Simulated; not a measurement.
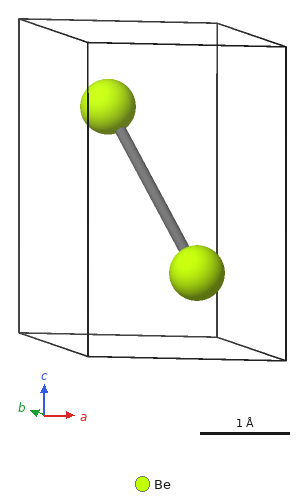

Normal modes of a crystal of Be (a generated structure), at the zone centre. The picture is a ball-and-stick view of the cell of the calculation, seen slightly off an axis.

Computed with an electronic-structure code, DFT PBE, scalar-relativistic, plane waves, PAW.

Input
```yaml
crystal:
  lattice:
    - [2.2640122671, 0.0, 0.0]
    - [-1.1320061335, 1.9606921378, 0.0]
    - [0.0, 0.0, 3.5634133102]
  atoms:
    - { symbol: Be, position: [0.3333333333, 0.6666666667, 0.75] }
    - { symbol: Be, position: [0.6666666667, 0.3333333333, 0.25] }
basis:
  ecutwfc: 420
kpoints:
  mp_grid: { grid: [30, 30, 16] }
hamiltonian:
  xc: pbe
scf:
  occupations: { method: fermi_dirac, width: 0.15 }
output:
  eigenvalues: true
phonons:
  method: dfpt
  eigenvectors: true
```

Run as
```bash
dft run input.yaml --threads 1 --pin off --max-ram 2560MiB --backend cpu --events-out ev --progress --plain --runs-dir out
```

The frequencies depend somewhat on the k-mesh and the smearing.

Question: Give the spectrum at this point.

Answer: The calculation's cell holds 2 atoms, so there are 3 optical modes, in 2 levels. The optical modes span E₂g + B₁g. No level is unstable.

```tsv
level	symmetry	frequency (cm⁻¹)	activity
1	E₂g	467	Raman-active
2	B₁g	690	silent
```

The modes drawn as arrows (one member of each degenerate set):

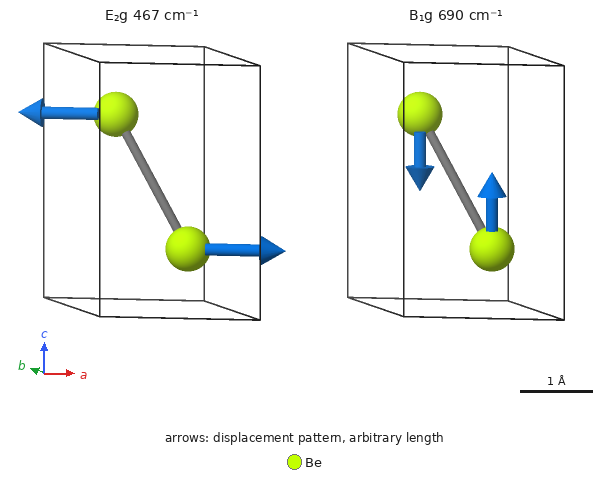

Run time: the PBE phonon run behind this needed 83 s (wall time) on one thread of Intel Xeon at 2.5 GHz (Skylake/Cascade Lake), with a peak memory of 0.95 GiB. The host was shared, so the time is rough. The program was a development build.
